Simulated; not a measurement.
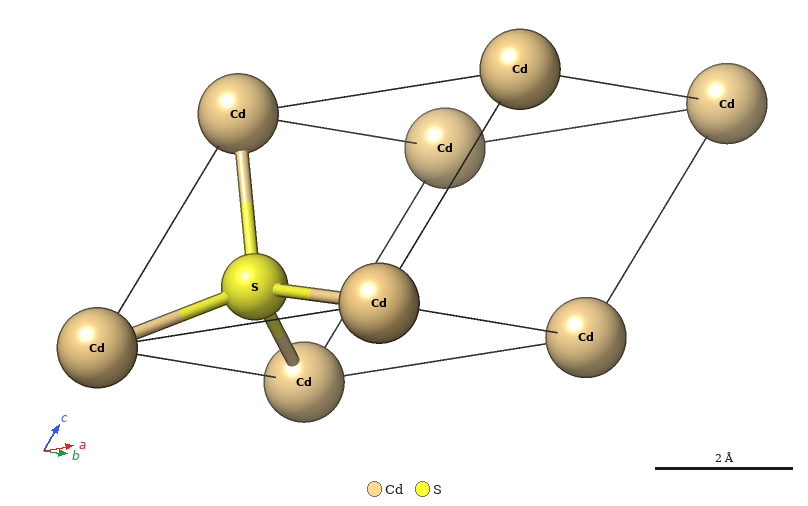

Ball-and-stick drawing of the structure, looking from a general direction. The parallelepiped is the simulation cell.

The input:
```yaml
crystal:
  lattice:
    - [0.0, 3.0273912883, 3.0273912883]
    - [3.0273912883, 0.0, 3.0273912883]
    - [3.0273912883, 3.0273912883, 0.0]
  atoms:
    - { symbol: Cd, position: [0.0, 0.0, 0.0] }
    - { symbol: S, position: [0.25, 0.25, 0.25] }
kpoints:
  mp_grid: { grid: [8, 8, 8] }
  band_path:
    path:
      - [0.0, 0.0, 0.0]
      - [-0.5, -0.5, 0.0]
      - [-0.375, -0.375, 0.25]
      - [-0.375, 0.0, 0.375]
      - [0.0, 0.0, 0.5]
      - [-0.5, -0.25, 0.25]
    npoints: 1
hamiltonian:
  xc: r2scan
scf:
  occupations: { method: fermi_dirac, width: 0.02 }
  n_extra_bands: 8
magnetization:
  noncollinear: true
  spin_orbit: true
output:
  forces: true
  stress: true
  eigenvalues: true
```

Computational set-up: unnamed code, DFT, r2SCAN with spin-orbit coupling, plane waves, PAW, a kinetic-energy cutoff of 500 eV, an 8×8×8 k-point grid, Fermi-Dirac smearing of 0.02 eV, no moments seeded, so the run stays non-magnetic, spinor wavefunctions.

### What is the band gap, if any?

A semiconductor at this level, with a gap of 1.32 eV, direct.

### Would the cell expand or shrink if it could?

The computed pressure is -4.5 GPa (stretched: it would shrink).

Origin of the cell: a structure type filled with these elements by a generator (whether the compound takes this form wasn't checked). The cell was then strained or its atoms displaced on purpose. A calculation with the program used it as input.

At this level of theory the cell isn't at rest (stretched, at -4 GPa), so its distances can differ from those at equilibrium, the more so the softer the solid.

Timing: the run behind this (2 atoms in its input) took 11 s (wall time) on one NVIDIA H100 GPU, with 2 threads of AMD EPYC 7R13 (Zen 3). The host was shared with other jobs. The program was a development build.
